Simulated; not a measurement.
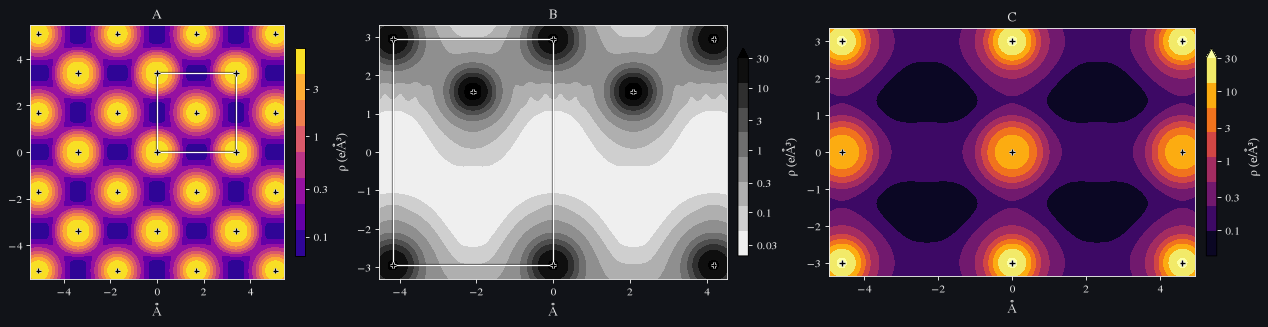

The valence electron density of 3 systems, each on a plane through atoms (crosses mark nuclei in the plane).

All numbers below come from DFT, HSE06, plane waves, PAW.

System 1: InAs, the (100) plane of the conventional cell. Space group P6₃/mmc; started from the h-MgO (five-fold) prototype, which need not be the ambient phase.

System 2: Ga2SbAs, the (100) plane of the conventional cell. Space group P-4m2; started from the ordered alloy on zincblende lattice prototype, which need not be the ambient phase.

```xyz
4
Lattice="4.1783 0.0000 0.0000 0.0000 4.1783 0.0000 0.0000 0.0000 5.8968" Properties=species:S:1:pos:R:3 pbc="T T T"
As    0.0000    0.0000    0.0000
Ga    0.0000    2.0892    4.5233
Sb    2.0892    2.0892    2.9484
Ga    2.0892    0.0000    1.3735
```

System 3: CaO, the (001) plane of the conventional cell. Space group I4/mmm; started from the rocksalt prototype, which need not be the ambient phase; changed on purpose from its base cell (uniaxial z strain -1.1%).

### Which map belongs to which system?

Panel A is system 3, CaO: the plane holds Ca and O. Ca–O (2.40 Å): the density is about 0.26 e/Å³ at the midpoint. Panel B is system 2, Ga2SbAs: the plane holds As and Ga. Ga–As (2.50 Å): ρ is about 0.47 e/Å³ halfway. Panel C is system 1, InAs: the plane holds In and As. In–As (3.00 Å): ρ is about 0.22 e/Å³ halfway.

Time and hardware: 3 timed runs behind this (HSE06 single point; inputs of 2 to 4 atoms) took 13 to 30 s of wall time each, on 4 threads (processor not recorded). Launch command: `dft run input.yaml --threads 4 --pin off --max-ram 3686MiB --backend cpu --events-out ev --progress --plain --runs-dir out`. The program was a development build.
